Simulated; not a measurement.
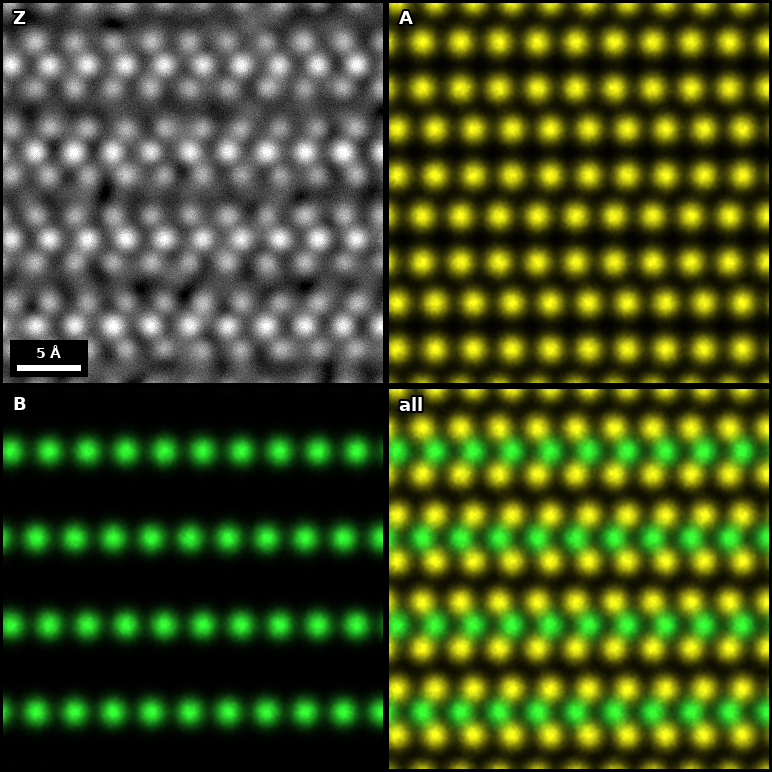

Te2W (P6_3/mmc, No. 194) along [100]. Panel Z: The image is simulated as a sum over atoms of Z^1.8, blurred by a 1.30 Å probe (no channelling). The display is stretched by a gamma of 0.65; percentages refer to the linear signal. Shot noise and the speckle of an amorphous layer were added. The other panels are simulated element maps (the number of atoms of one element along the beam, blurred by 1.7 Å, with counting noise; each on its own scale, no channelling); the last overlays them. Structure: the end point of a relaxation with the program, DFT, PBE-D3(BJ), plane waves, PAW; the starting structure was generated, so it need not be a known form of this composition.

```
CELL_PARAMETERS angstrom
3.50105 0.00000 0.00000
-1.75052 3.03200 0.00000
0.00000 0.00000 13.72897
ATOMIC_POSITIONS crystal
W 0.33333 0.66667 0.25000
W 0.66667 0.33333 0.75000
Te 0.66667 0.33333 0.38292
Te 0.66667 0.33333 0.11708
Te 0.33333 0.66667 0.88292
Te 0.33333 0.66667 0.61708
```

**Which element does each lettered map show?**

A: Te, B: W. The projected cell (3.03 × 13.73 Å, 90°) holds 6 columns: 4 of Te and 2 of W. No column is shared by two of the mapped elements.

Timing: the PBE-D3(BJ) relaxation behind this (6 atoms in its input) needed 23 s of wall time on 2 threads of AMD EPYC 7R13 (Zen 3), with a peak memory of 0.77 GiB. The command was `dft run input.yaml --threads 2 --pin off --max-ram 20275MiB --backend cpu --events-out ev --progress --plain --runs-dir out`. The host was shared, and the program was a development build.
